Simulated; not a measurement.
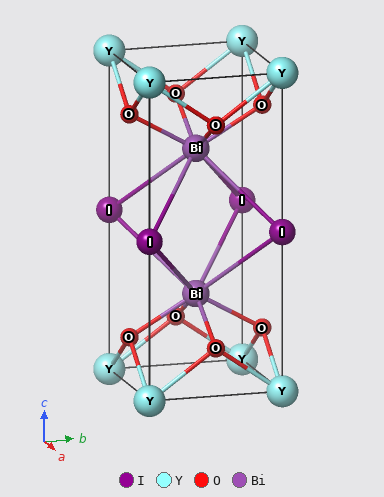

Drawn in the ball-and-stick manner and seen slightly off an axis. The conventional unit cell is outlined; an atom on or near a face, edge or corner is repeated at each equivalent position. Cell: a = 4.01 Å, b = 4.01 Å, c = 9.48 Å, α = 90.00°, β = 90.00°, γ = 90.00°.

Shown is a generated cell, made by putting these elements into a known structure type (the compound may or may not exist in this form), as it stood before any relaxation. A calculation with the program used it as input.

Q: Explain the picture.

A: Formula: YBi$_{2}$IO$_{4}$. It is primitive tetragonal, space group P4/mmm (No. 123). Content of the cell: 1 Y, 2 Bi, 1 I, 4 O (Z = 1). Each I atom has eight Bi in a cubic arrangement at about 3.6 Å around it. Y is coordinated by eight O in a cubic arrangement at about 2.5 Å. The coordination shell of O holds two Y and two Bi in a distorted tetrahedral arrangement (about 2.5 Å to Y, 2.3 Å to Bi). Each Bi has four I and four O (about 3.6 Å to I, 2.3 Å to O). The bonds build a three-dimensional framework.

Level of theory: DFT, PAW plane waves, r2SCAN. Settings were wavefunction cutoff 500 eV, a 6×6×3 sampling of the Brillouin zone, cold smearing of 0.019 eV, no spin polarisation.

Q: Does it come out as a metal, or with a gap?

A: A semiconductor at this level, with a gap of 1.72 eV on the k-mesh.

Q: List the Bader charges.

A: Y +2.31 e; Bi +1.77 e; I -0.63 e; O -1.31 e.

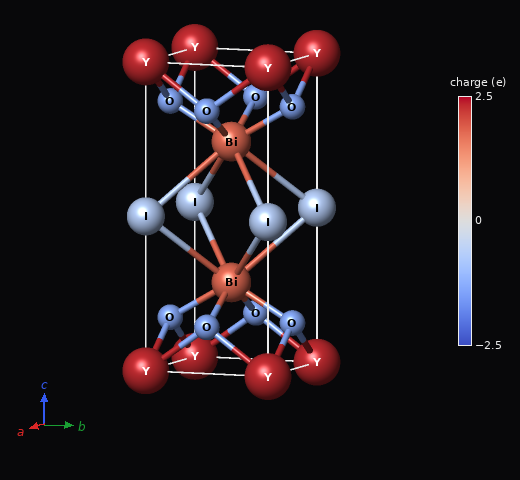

The atoms coloured by those charges. The run's cell of 8 atoms is drawn.

Q: Does this geometry sit at a stationary point of the energy?

A: No. The largest force is 2.02 eV/Å, on Bi. The pressure is -7.3 GPa, so the cell would contract.

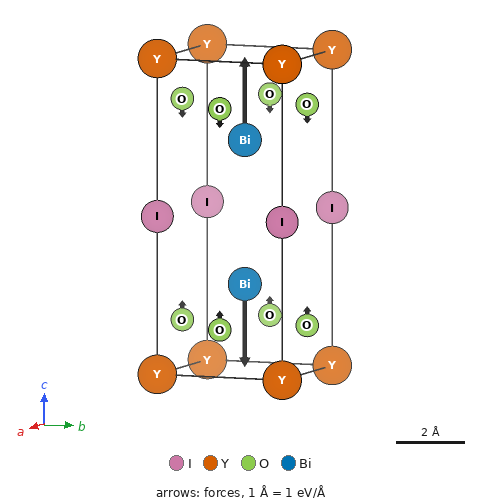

The forces as arrows. The run's cell of 8 atoms is drawn.

The run behind this (8 atoms in its input) took 1.7 min of wall time on one thread (processor not recorded). The program was a development build.
